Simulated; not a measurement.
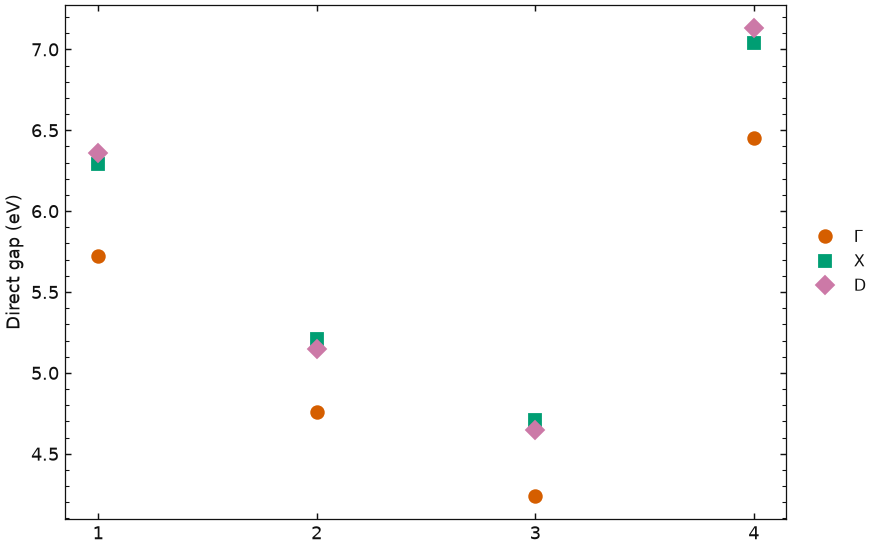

Direct gap at each named k point, by several methods on one cell of YScO₃, space group P2_1/m, 10 atoms in the cell, relaxed with r2SCAN; a = 5.94 Å, b = 3.82 Å, c = 5.88 Å, α = 90.00°, β = 81.21°, γ = 90.00°. All runs are without spin-orbit coupling and carry no moments. In reduced coordinates of the cell that was run, X is (0, 0, 0.5) and D is (0.5, 0.5, 0). In some of the methods the smallest gap is indirect or lies off these points.

Question: Which column is which method? They are PBE, r2SCAN, PBE0 and HSE06.

Answer: 1 is HSE06; 2 is r2SCAN; 3 is PBE; 4 is PBE0.

```csv
method,program,Γ (eV),X (eV),D (eV)
PBE,unnamed code,4.24,4.71,4.65
r2SCAN,unnamed code,4.76,5.21,5.15
HSE06,unnamed code,5.72,6.29,6.36
PBE0,unnamed code,6.45,7.04,7.13
```

Question: Does HSE06 open these direct gaps by one amount over PBE?

Answer: The shifts are +1.48 eV at Γ, +1.58 eV at X and +1.71 eV at D, and at points that aren't plotted +1.67 eV (Z), +1.73 eV (A), +1.78 eV (Y), +1.65 eV (C) and +1.78 eV (E): over the named points that both runs hold, a spread of 0.30 eV on a mean of 1.67 eV, so one shift describes them only roughly.

Settings. PBE: built-in PAW set, 4×6×4 k mesh, 420 eV cutoff, Fermi-Dirac smearing of 0.02 eV. r2SCAN: built-in PAW set, 4×6×4 k mesh, 500 eV cutoff, fixed occupations. HSE06: built-in PAW set, 4×4×4 k mesh, 420 eV cutoff, fixed occupations. PBE0: built-in PAW set, 4×4×4 k mesh, 420 eV cutoff, fixed occupations.

The cell was built by a generator and needn't be a form met in nature. r2SCAN, HSE06 and PBE0: the PAW data sets were made with another functional. LDA, GGA and most meta-GGA functionals understate gaps. HSE06 and PBE0: the k mesh is thin for exact exchange. Over all k points computed the smallest gap is 4.72 eV in r2SCAN and 5.69 eV in HSE06, from the valence top at (−0.5, 0.271, 0) in reduced coordinates to the conduction bottom at Γ. In reduced coordinates of the cell that was run, Z is (0, 0.5, 0), A is (0, 0.5, 0.5), Y is (0.5, 0, 0), C is (0.5, 0, 0.5) and E is (0.5, 0.5, 0.5).

Wall times with 10 atoms in the input: PBE band structure, 7.8 s; r2SCAN single point, 13 s; PBE0 single point, 2.9 min; HSE06 single point, 2.9 min. They ran on 4 threads of Arm Neoverse V2. Launch command: `dft run input.yaml --threads 4 --pin off --max-ram 6451MiB --backend cpu --events-out ev --progress --plain --runs-dir out`. The times give a sense of scale, and aren't a controlled comparison. The hosts were shared with other jobs. The program was a development build.
